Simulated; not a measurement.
Given this structure, coordinates from a relaxation with DFT PBE, scalar-relativistic, plane waves, PAW; the starting structure was generated, so it need not be a known form of this composition, written in its standard cell:

```cif
data_structure
_symmetry_space_group_name_H-M 'R-3m:H'
_symmetry_Int_Tables_number 166
_cell_length_a 2.9123
_cell_length_b 2.9123
_cell_length_c 22.9966
_cell_angle_alpha 90.000
_cell_angle_beta 90.000
_cell_angle_gamma 120.000
_cell_volume 168.91
loop_
_atom_site_label
_atom_site_type_symbol
_atom_site_symmetry_multiplicity
_atom_site_Wyckoff_symbol
_atom_site_fract_x
_atom_site_fract_y
_atom_site_fract_z
_atom_site_occupancy
Ta1 Ta 3 a 0.00000 0.00000 0.00000 1
Ta2 Ta 6 c 0.00000 0.00000 0.22223 1
```

Question: Predict the [210] zone-axis pattern (300 kV, kinematic, B = 0.3 Å²).

Answer: The spots form a rectangular net whose two shortest vectors correspond to d = 2.56 Å and 1.46 Å, 90.0° apart. They are 0 0 9 and 1 -2 0. The pattern has symmetry 2mm. The lattice centring (R) removes all reflections that break −h + k + l = 3n; reflections such as 0 0 3, 0 0 6, 0 0 12 are allowed by the space group alone, but for these atoms absent or too weak to see.

Strongest reflections with d > 0.80 Å, one of each family (|F|² from tabulated Gaussian fits of the electron scattering factors, times a small damping for the curvature of the Ewald sphere):

| hkl | d (Å) | I (strongest = 100) |
| --- | --- | --- |
| 0 0 9 | 2.555 | 100 |
| 1 -2 0 | 1.456 | 37 |
| 0 0 18 | 1.278 | 28 |
| 1 -2 9 | 1.265 | 27 |
| 1 -2 18 | 0.960 | 14 |
| 0 0 27 | 0.852 | 10 |

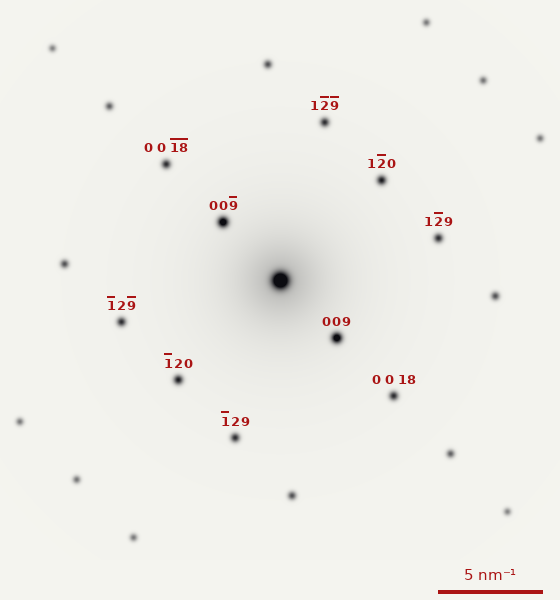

Calculated pattern, seen from the source side with [210] pointing towards the source.

Cost: the PBE cell relaxation behind this (3 atoms in its input) took 2 min on one thread (processor not recorded). The program was a development build.
